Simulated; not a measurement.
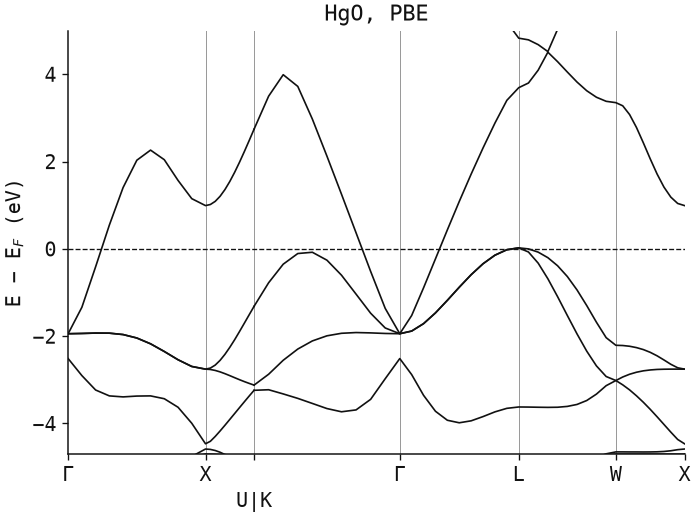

Band structure. Energies are counted from the Fermi level.

Question: What lattice type does the k path imply?

Answer: A face-centred cubic lattice: the path Γ–X–U|K–Γ–L–W–X runs through the special points of its Brillouin zone.

Input of the run:

```
crystal:
  lattice:
    - [0.0, 2.4283474806, 2.4283474806]
    - [2.4283474806, 0.0, 2.4283474806]
    - [2.4283474806, 2.4283474806, 0.0]
  atoms:
    - { symbol: Hg, position: [0.0, 0.0, 0.0] }
    - { symbol: O, position: [0.5, 0.5, 0.5] }
kpoints:
  mp_grid: { grid: [10, 10, 10] }
  band_path:
    path:
      - [[0.0, 0.0, 0.0], [0.5, 4.290828859859e-17, 0.5], [0.625, 0.25, 0.625]]
      - [[0.375, 0.375, 0.75], [0.0, 0.0, 0.0], [0.5, 0.5, 0.5], [0.5, 0.25, 0.75], [0.5, 4.290828859859e-17, 0.5]]
    npoints: 10
hamiltonian:
  xc: pbe
scf:
  occupations: { method: fermi_dirac, width: 0.02 }
  n_extra_bands: 4
output:
  forces: true
  stress: true
  eigenvalues: true
```

System: rocksalt HgO, space group Fm-3m (No. 225), 2 atoms in the primitive cell, relaxed with r2SCAN.

Computed with an electronic-structure code: PBE, built-in PAW set, no spin polarisation, no spin-orbit coupling, 10×10×10 k mesh, 420 eV cutoff, Fermi-Dirac smearing of 0.02 eV.

Question: Metal, semiconductor or insulator?

Answer: A metal: bands cross the Fermi level along this path.

Spin-orbit coupling is left out, which matters for Hg. The cell is at 5 GPa in this functional. The cell was built by a generator and needn't be a form met in nature. Bands are joined in order of energy, so crossings between the computed points show as kinks or gaps.

The PBE band structure behind this (2 atoms in its input) took 1.2 s of wall time on 2 threads (processor not recorded). The command was `dft run input.yaml --threads 2 --pin off --max-ram 2211MiB --backend cpu --events-out ev --progress --plain --runs-dir out`. The program was a development build.
